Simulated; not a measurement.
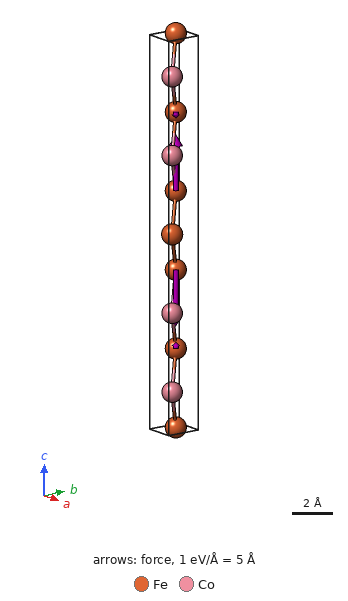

Starting geometry of solid Fe$_{3}$Co$_{2}$ (a generated structure, set up in P-6m2) (coarse preliminary run) with the computed forces as purple arrows. The picture is a ball-and-stick view of the cell of the calculation, seen slightly off an axis.

The calculation used an electronic-structure code, DFT PBE, scalar-relativistic, plane waves, PAW.

Input
```yaml
crystal:
  lattice:
    - [2.50145782, 0.0, 0.0]
    - [-1.25072891, 2.16632602, 0.0]
    - [0.0, 0.0, 20.26793682]
  atoms:
    - { symbol: Fe, position: [0.33333333, 0.66666667, 0.0], spin: 4.0 }
    - { symbol: Fe, position: [0.33333333, 0.66666667, 0.2], spin: 4.0 }
    - { symbol: Fe, position: [0.33333333, 0.66666667, 0.4], spin: 4.0 }
    - { symbol: Fe, position: [0.33333333, 0.66666667, 0.6], spin: 4.0 }
    - { symbol: Fe, position: [0.33333333, 0.66666667, 0.8], spin: 4.0 }
    - { symbol: Fe, position: [0.66666667, 0.33333333, 0.5], spin: 4.0 }
    - { symbol: Co, position: [0.66666667, 0.33333333, 0.1], spin: 3.0 }
    - { symbol: Co, position: [0.66666667, 0.33333333, 0.3], spin: 3.0 }
    - { symbol: Co, position: [0.66666667, 0.33333333, 0.7], spin: 3.0 }
    - { symbol: Co, position: [0.66666667, 0.33333333, 0.9], spin: 3.0 }
basis:
  ecutwfc: 420
kpoints:
  mp_grid: { grid: [6, 6, 1] }
hamiltonian:
  xc: pbe
scf:
  occupations: { method: gaussian, width: 0.1 }
  lower_state_search: "off"
output:
  forces: true
  stress: true
  eigenvalues: true
  populations: true
magnetization:
  spin_polarized: true
relax:
  adjacent_minimum: "off"
  f_tol: 0.04
  max_steps: 70
  cell: { stress_tol: 0.4 }
```

Launched with:
```bash
dft run input.yaml --threads 4 --pin off --max-ram 8192MiB --backend cpu --events-out ev --progress --plain --runs-dir out
```

Q: What follows when this structure is relaxed?

A: It isn't relaxed: the largest force vector, on Fe atoms, is 0.59 eV/Å. The final displacements follow the starting forces only in part (cosine between the two patterns 0.65). The largest moves relative to the cell, 0.056 Å, are those of Fe3 and Fe4. Fe3 goes along −c. By element the largest moves are Fe 0.056 Å, Co 0.047 Å. The volume changes by +5.4 %, with a = b 2.501 → 2.507 Å (+0.2 %), c 20.268 → 21.265 Å (+4.9 %). Some distances before and after: Fe3–Fe6 2.489 → 2.619 Å, Fe3–Co8 2.489 → 2.565 Å, Fe1–Co10 2.489 → 2.561 Å, Co10–Co10 2.501 → 2.507 Å. The space group stays P-6m2 (No. 187). After 5 accepted moves (7 points after the start) the energy has fallen by 0.334 eV per cell of the calculation. Largest force component: 0.59 eV/Å at the start, 0.0019 eV/Å at the end. The pressure goes from 11.12 to 0.03 GPa. The SCF was repeated twice at an unchanged geometry on a basis and grid sized afresh for the cell, which shifted the energy by 10.1 meV per cell of the calculation at most. The run took 79 s on 4 threads of Intel(R) Xeon(R) Processor @ 2.70GHz (shared host), peak memory 0.73 GiB.

Limits of the set-up: the k-point mesh may be coarse for a cell with partly filled bands.
